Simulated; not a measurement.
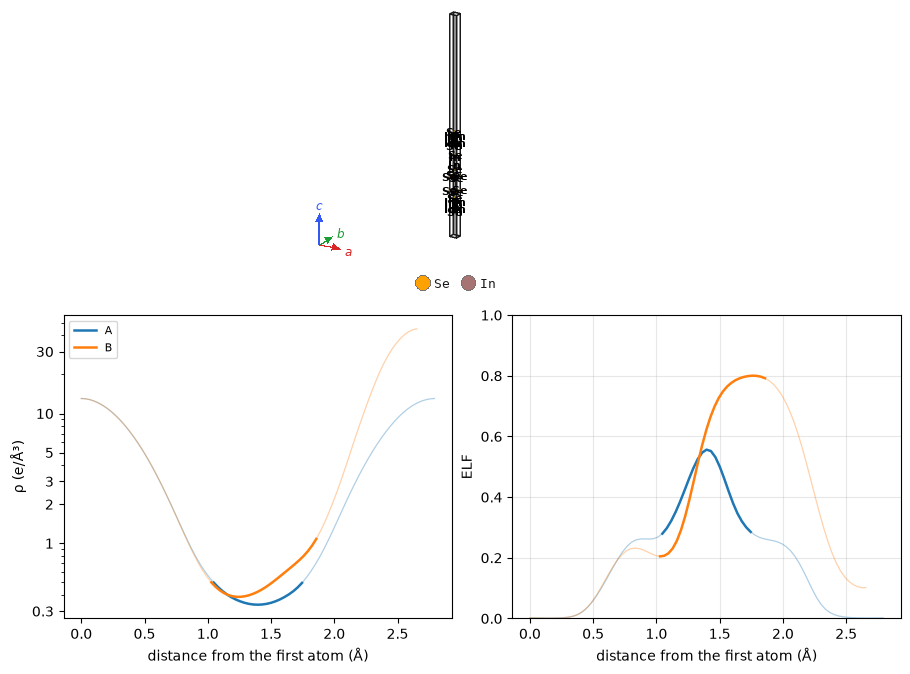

InSe. Valence charge density (pseudo) and ELF along straight lines between neighbouring atoms. Thin, pale parts lie inside the atomic spheres. The structure is drawn too.

Method: DFT PBE+D3(BJ), scalar-relativistic, plane waves, PAW.

The density is the valence pseudo-density of a PAW calculation; it isn't the true density close to the nuclei.

> Which curve belongs to which contact (In–In and In–Se)? The first atom named is at distance zero.

Curve A: In–In (2.79 Å): the density is about 0.34 e/Å³ at the midpoint; the ELF reaches about 0.55 near the midpoint. Curve B: In–Se (2.65 Å): ρ at the midpoint is about 0.4 e/Å³; the ELF is about 0.50 at the midpoint.

Cost: the PBE+D3(BJ) relaxation behind this (16 atoms in its input) took 6.2 min on 8 threads of AMD EPYC 7R43 (Zen 3), with a peak memory of 6.8 GiB. The host was shared with other jobs. The program was a development build.
